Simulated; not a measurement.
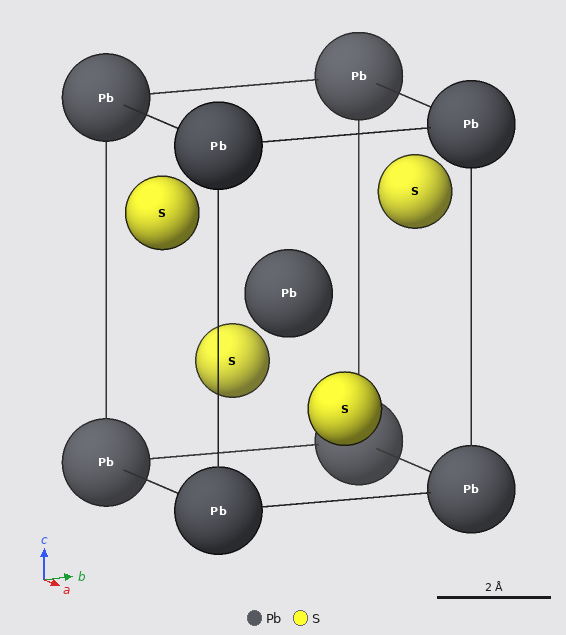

The image is a spheres-only drawing of a crystal, viewed slightly off an axis. Atoms at the boundary of the conventional unit cell (the box) are drawn once for each face, edge or corner they touch.

PbS, space group I-4m2 (No. 119), a = 4.913 Å, b = 4.913 Å, c = 6.602 Å, α = 90.00°, β = 90.00°, γ = 90.00°. The cell started as a structure type filled with these elements by a generator (whether the compound takes this form wasn't checked). The cell was then strained or its atoms displaced on purpose. It went into a calculation with the program.

This one geometry was computed with an electronic-structure code (DFT, plane waves, PAW) at three levels of theory: PBE, r2SCAN and HSE06. It was relaxed with r2SCAN and then strained.

Question: How does the band gap change with the level of theory?

Answer: PBE: a gap of 0.88 eV, indirect; r2SCAN: a gap of 1.04 eV, indirect; HSE06: a gap of 1.39 eV, indirect.

Question: Collect the results in a table.

Answer:
| level | cutoff (eV) | k-mesh of the run's cell | gap (eV) | pressure (GPa) |
| --- | --- | --- | --- | --- |
| PBE | 420 | 6×6×6 | 0.88 | -2.5 |
| r2SCAN | 500 | 6×6×6 | 1.04 | -3.2 |
| HSE06 | 420 | 4×4×4 | 1.39 | -3.2 |

Gaps are taken on the k-mesh, the band path or extra points of each run.

Wall time of the runs with 2 atoms in the input: PBE single point, 5.1 s; r2SCAN single point, 10 s; HSE06 single point, 3.3 min. They ran on 4 threads (processor not recorded). Launch command: `dft run input.yaml --threads 4 --pin off --max-ram 3686MiB --backend cpu --events-out ev --progress --plain --runs-dir out`. This isn't a like-for-like benchmark. The program was a development build.
